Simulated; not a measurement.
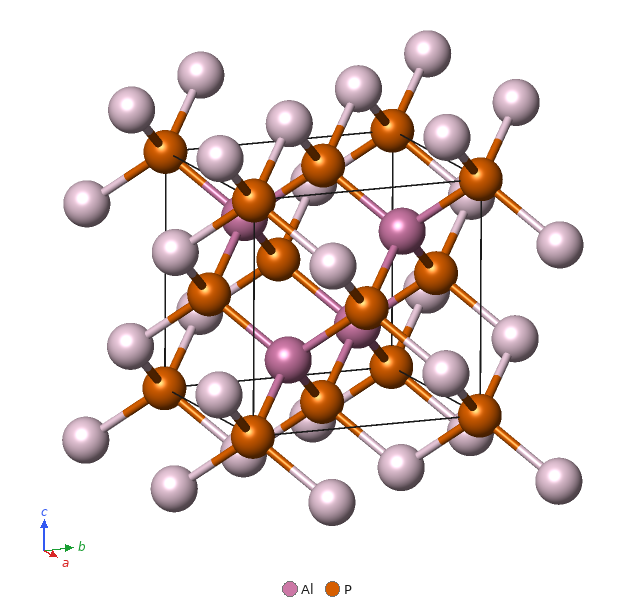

Drawn in the ball-and-stick manner and seen slightly off an axis. Atoms at the boundary of the drawn cell (a repeat of the simulation cell) (the box) are drawn once for each face, edge or corner they touch. Bonded atoms from the next cells complete the picture, in fainter colours.

AlP, a = 5.511 Å, b = 5.511 Å, c = 5.511 Å, α = 89.32°, β = 89.32°, γ = 89.32°. Strictly the space group is R3m (No. 160, within 0.01 Å). It is a distorted form of a face-centred cubic structure, space group F-43m (No. 216) within 0.25 Å: zinc blende (sphalerite type). The structure comes from a structure type filled with these elements by a generator (whether the compound takes this form wasn't checked). The cell was then strained or its atoms displaced on purpose. A calculation with the program used it as input.

This one geometry was computed with an electronic-structure code (DFT, plane waves, PAW) at three levels of theory: PBE, r2SCAN and HSE06. It was relaxed with r2SCAN and then strained.

Which level gives the highest pressure at this volume, and what does that say about its equilibrium volume?

Highest: PBE (-0.1 GPa), which points to the largest equilibrium volume. Lowest, with the smallest volume: r2SCAN (-1.5 GPa) and HSE06 (-1.7 GPa). Levels within 0.5 GPa of each other can't be told apart.

How does the band gap change with the level of theory?

PBE: a gap of 1.58 eV, indirect; r2SCAN: a gap of 1.90 eV, indirect; HSE06: a gap of 2.26 eV, indirect.

Collect the results in a table.

| level | cutoff (eV) | k-mesh of the run's cell | gap (eV) | pressure (GPa) |
| --- | --- | --- | --- | --- |
| PBE | 420 | 8×8×8 | 1.58 | -0.1 |
| r2SCAN | 500 | 8×8×8 | 1.90 | -1.5 |
| HSE06 | 420 | 6×6×6 | 2.26 | -1.7 |

Gaps are taken on the k-mesh, the band path or extra points of each run.

Wall times with 2 atoms in the input: PBE single point, 1.1 s; r2SCAN single point, 2.1 s; HSE06 single point, 21 s. They ran on 4 threads of Arm Neoverse V2. Launch command: `dft run input.yaml --threads 4 --pin off --max-ram 3686MiB --backend cpu --events-out ev --progress --plain --runs-dir out`. Each time covers all that its run computed. The hosts were shared, so the times are rough. The program was a development build.
